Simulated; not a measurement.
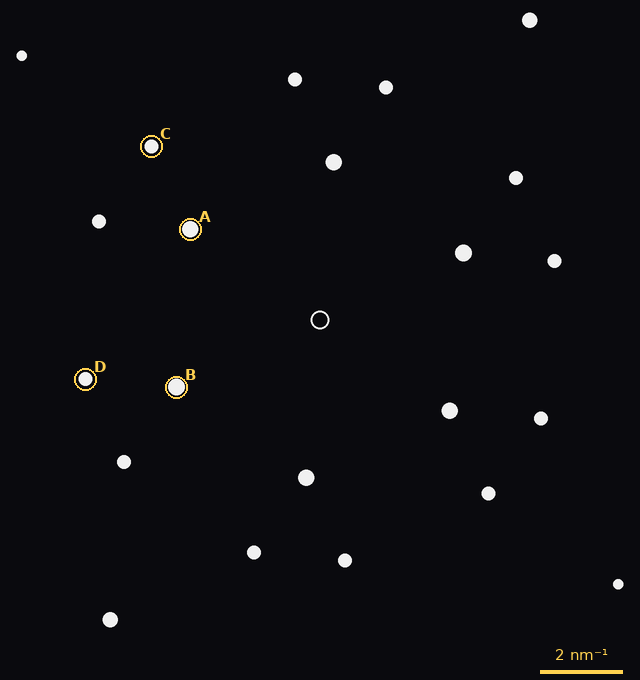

Simulated selected-area electron diffraction pattern (120 kV, kinematic approximation, thin crystal, B = 0.3 Å² for all atoms). The zone axis points towards the electron source and the pattern is seen from the source side.

Crystal: Bi, space group Pm-3n (No. 223), a = 6.27 Å. Structure: the geometry relaxed with the program, DFT PBEsol, scalar-relativistic, plane waves, PAW; the starting structure was generated, so it need not be a known form of this composition.

```csv
atom,site,symmetry,x,y,z
Bi,2a,m-3.,0.5000,0.5000,0.5000
Bi,6c,-4m.2,0.2500,0.0000,0.5000
```

Spot A is indexed -2 1 1 and spot B -1 -1 2.

What are the indices of the remaining marked spots?

Answer. C = (5/3)A − (1/3)B = -3 2 1 (d = 1.676 Å). D = (1/3)A + (4/3)B = -2 -1 3 (d = 1.676 Å).

Find the zone axis.

Answer. The cross product of A and B is parallel to [111]; every spot obeys hu + kv + lw = 0.

What are the spacings of A and B and the angle between them?

Answer. d(A) = 2.560 Å, d(B) = 2.560 Å, and the angle is 60.0°.

The PBEsol cell relaxation behind this (8 atoms in its input) took 65 s (wall time) on one thread (processor not recorded). The program was a development build.
